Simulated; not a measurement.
# CdBr$_{2}$: geometry relaxation (part 3 of 3)

CdBr$_{2}$ (I4₁/amd, 6 atoms in the cell); DFT PBE, scalar-relativistic, plane waves, PAW, no spin polarisation; cutoff 420 eV, 8×8×8 k-mesh, Gaussian smearing of 0.02 eV. The structure was made by swapping elements on the sites of another compound; it need not be a known phase. It belongs to a series of runs on one base structure; here: anatase type (I4_1/amd, No. 141).

Geometry of the input (Å; fractional positions):
```
-2.6602  2.6602  6.6866
2.6602  -2.6602  6.6866
2.6602  2.6602  -6.6866
Cd 0.0000  0.0000  0.0000
Cd 0.7500  0.2500  0.5000
Br 0.2066  0.2066  0.0000
Br 0.9566  0.4566  0.5000
Br 0.5434  0.0434  0.5000
Br 0.7934  0.7934  0.0000
```

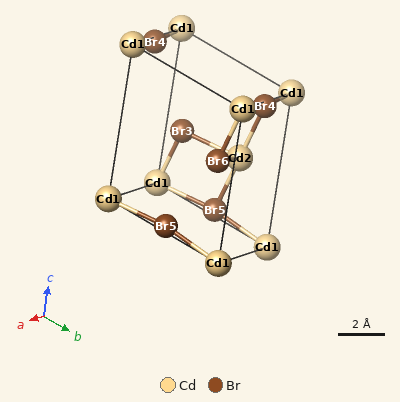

*The geometry at step 10 of the log (ball-and-stick view of the reduced cell, seen slightly off an axis; atoms are numbered from 1 in the order of the input).*

Key numbers:

| quantity | value |
| --- | --- |
| outcome | converged |
| space group (tolerance 0.01 Å) | I4₁/amd (141) |
| electrons treated | 68 |
| free energy | −27646.5926 eV |
| Fermi energy | 3.806 eV |
| gap on the k-point mesh | 2.28 eV |
| pressure | −0.01 GPa |
| final volume | 199.31 Å³ |
| largest force (length of the vector) at the end | 0.002 eV/Å |
| final cell | a = 7.146 Å, b = 7.146 Å, c = 7.146 Å, α = 131.69°, β = 131.69°, γ = 70.71° |
| wall time | 4.5 min |
| peak memory | 0.63 GiB |

Hardware: one thread of Arm Neoverse V1. The host was shared with other jobs. The program was a development build.
